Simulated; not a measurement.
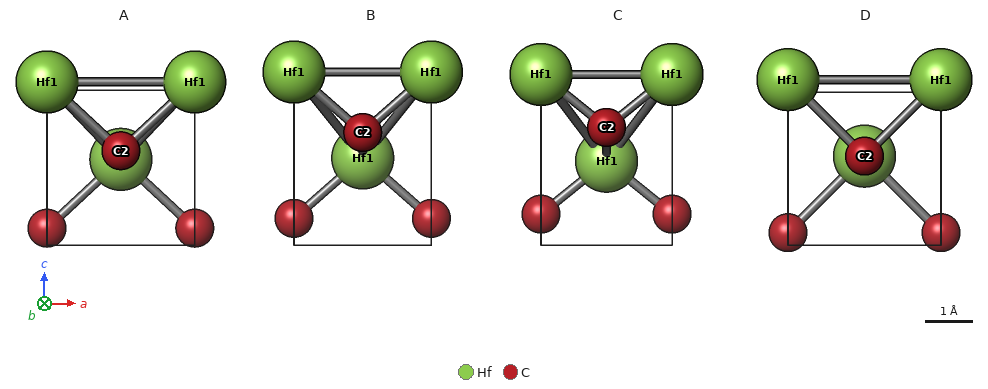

4 geometries from one relaxation of a crystal of HfC (a generated structure, set up in Imm2), in shuffled order. The picture is a ball-and-stick view of the conventional cell (2 times the calculation's cell), seen along the b axis. Lengths and directions refer to the drawn axes.

The run lets cell and atoms move.

Level of theory: Kohn-Sham DFT of a periodic cell, HSEsol, built-in PAW. Set-up: plane-wave cutoff 420 eV; k-point mesh 6 × 6 × 6; occupations fermi-dirac; smearing width 0.05 eV; no spin polarisation; cell and atoms relaxed; force threshold 0.01 eV/Å; at most 40 steps.

> Order the frames from highest to lowest energy.

C, B, A, D. They are steps 0, 1, 3, 10, at +2209 meV per atom, +1026 meV per atom, +106 meV per atom relative to the last. After 8 accepted moves (10 points after the start) the energy has fallen by 2209 meV per atom. Largest force component: 12 eV/Å at the start, under 0.0001 eV/Å at the end. The pressure goes from 61.58 to 0.00 GPa. The SCF was repeated twice at an unchanged geometry on a basis and grid sized afresh for the cell, which shifted the energy by 6.6 meV per atom at most. The largest moves relative to the cell, 0.32 Å, are those of Hf1 and C2. Hf1 goes along +c. By element the largest moves are Hf 0.32 Å, C 0.32 Å. The volume changes by −4.8 %, with a 2.793 → 3.261 Å (+16.7 %), b 4.994 → 4.612 Å (−7.7 %), c 3.695 → 3.261 Å (−11.7 %). Near-neighbour distances that change, for instance: Hf1–C2 2.922 → 2.306 Å, Hf1–C2 (another image) 1.795 → 2.306 Å, Hf1–Hf1 2.793 → 3.261 Å, Hf1–Hf1 (another image) 3.695 → 3.261 Å. New near contacts form, among them: Hf1–C2 (2.92 → 2.31 Å). Among the angles between lasting bonds that change: Hf1–C2–Hf1 147.9° → 180.0°, Hf1–C2–Hf1 102.2° → 90.0°, Hf1–C2–Hf1 100.0° → 90.0°. The space group (tolerance 0.01 Å) goes from Imm2 (No. 44) to Fm-3m (No. 225).

Timing: the HSEsol cell relaxation behind this (2 atoms in its input) needed 3 min (wall time) on one NVIDIA H100 GPU, with 2 threads of AMD EPYC 7R13 (Zen 3). The host was shared, so the time is rough. The program was a development build.
